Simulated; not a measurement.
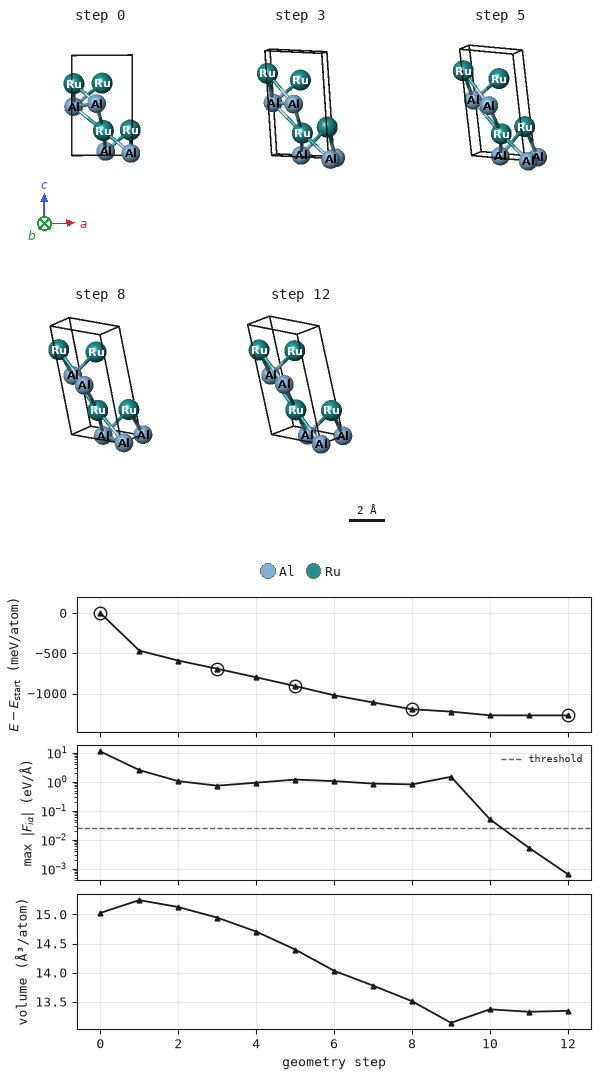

Frames of a relaxation of a crystal of AlRu (a generated structure, set up in P1) (coarse preliminary run), marked on the history of the run. A ball-and-stick model of the cell of the calculation, seen along the b axis.

Level of theory: DFT PBE, scalar-relativistic, plane waves, PAW.

Input file:
```yaml
crystal:
  lattice:
    - [2.4911241359, 2.4264120723, 0.0388275752]
    - [2.5804341895, -2.4380669756, 4.8902188611]
    - [2.4907526464, -2.5036957331, -4.8781924683]
  atoms:
    - { symbol: Al, position: [0.4106163158, 0.0565626764, 0.516747078] }
    - { symbol: Al, position: [0.0311794437, 0.4774848387, 0.4895292633] }
    - { symbol: Al, position: [-0.0252932214, -0.0042859153, 0.0165489086] }
    - { symbol: Al, position: [0.5595929063, 0.5225649176, 1.0387135799] }
    - { symbol: Ru, position: [0.0367413971, 0.2542801229, 0.7188524243] }
    - { symbol: Ru, position: [0.5006939018, 0.7476183385, 0.7214935367] }
    - { symbol: Ru, position: [0.5225134526, 0.2289274502, 0.2473934057] }
    - { symbol: Ru, position: [-0.0360441959, 0.716847571, 0.2507218036] }
basis:
  ecutwfc: 420
kpoints:
  mp_grid: { grid: [6, 4, 4] }
hamiltonian:
  xc: pbe
scf:
  occupations: { method: gaussian, width: 0.2 }
  lower_state_search: "off"
output:
  forces: true
  stress: true
  eigenvalues: true
relax:
  adjacent_minimum: "off"
  f_tol: 0.025
  max_steps: 60
  cell: { stress_tol: 0.25 }
```

Run as
```bash
dft run input.yaml --threads 1 --pin off --max-ram 2560MiB --backend cpu --events-out ev --progress --plain --runs-dir out
```

What happens along the run?

Answer. The run was cut off at its time limit before it had confirmed the relaxation, so the last structure need not be the relaxed one. The largest move relative to the cell is that of Al1, 0.38 Å roughly along [3 −2 −1]. By element the largest moves are Al 0.38 Å, Ru 0.29 Å. Cell: a 3.478 → 3.001 Å (−13.7 %), b 6.043 → 6.651 Å (+10.1 %), c 6.022 → 6.627 Å (+10.0 %), α 108.1° → 101.6°, β 90.2° → 116.0°, γ 88.1° → 63.9°. Volume −11.2 %. Among the contacts that change: Al1–Ru6 4.507 → 2.622 Å, Al2–Ru8 4.341 → 2.622 Å, Al3–Ru8 4.211 → 2.622 Å, Al3–Ru5 4.203 → 2.622 Å. New bonds form, among them: Al1–Ru6 (4.51 → 2.62 Å), Al1–Ru7 (3.75 → 2.62 Å), Al2–Ru5 (4.10 → 2.62 Å), Al2–Ru8 (4.34 → 2.62 Å). Among the angles between lasting bonds that change: Al1–Ru6–Al2 104.2° → 70.9°, Ru5–Al4–Ru6 77.6° → 109.4°, Al3–Ru6–Al4 77.6° → 109.4°. Within 0.06 Å the space group is P1 at the start and R-3m at the end; at a tighter tolerance small leftover displacements or strains of the cell lower it. Over 12 geometry steps the energy falls by 1272 meV per atom. The largest force component goes from 11 to 0.00065 eV/Å. Pressure: 17.81 GPa at the start and −0.05 GPa at the end. From step 0 to 3: Ru5 moves most (0.41 Å), volume −0.5 %, energy −693 meV per atom. From step 3 to 5: Ru5 moves most (0.13 Å), volume −3.7 %, energy −215 meV per atom. From step 5 to 8: Ru8 moves most (0.29 Å), volume −6.2 %, energy −288 meV per atom. From step 8 to 12: Al4 moves most (0.20 Å), volume −1.2 %, energy −76.7 meV per atom.

| step | E − E(0), meV/atom | largest force component, eV/Å | pressure, GPa | volume, Å³/atom |
| --- | --- | --- | --- | --- |
| 0 | 0.00 | 11.0680 | 17.81 | 15.026 |
| 1 | -466.86 | 2.5279 | 3.99 | 15.246 |
| 2 | -590.51 | 1.0507 | 2.00 | 15.127 |
| 3 | -692.64 | 0.7338 | 1.21 | 14.946 |
| 4 | -798.34 | 0.9300 | 0.85 | 14.706 |
| 5 | -907.33 | 1.1920 | 1.06 | 14.398 |
| 6 | -1022.67 | 1.0535 | 1.84 | 14.033 |
| 7 | -1111.48 | 0.8665 | 1.79 | 13.778 |
| 8 | -1195.47 | 0.8136 | 1.77 | 13.510 |
| 9 | -1225.19 | 1.4873 | 4.27 | 13.139 |
| 10 | -1271.64 | 0.0509 | -0.59 | 13.371 |
| 11 | -1272.15 | 0.0053 | 0.24 | 13.329 |
| 12 | -1272.16 | 0.0006 | -0.05 | 13.344 |

Cost: the PBE cell relaxation behind this (8 atoms in its input) was stopped at its time limit after 9.3 min of wall time on one thread of Intel Xeon at 2.5 GHz (Skylake/Cascade Lake), with a peak memory of 0.51 GiB. The host was shared, and the program was a development build.
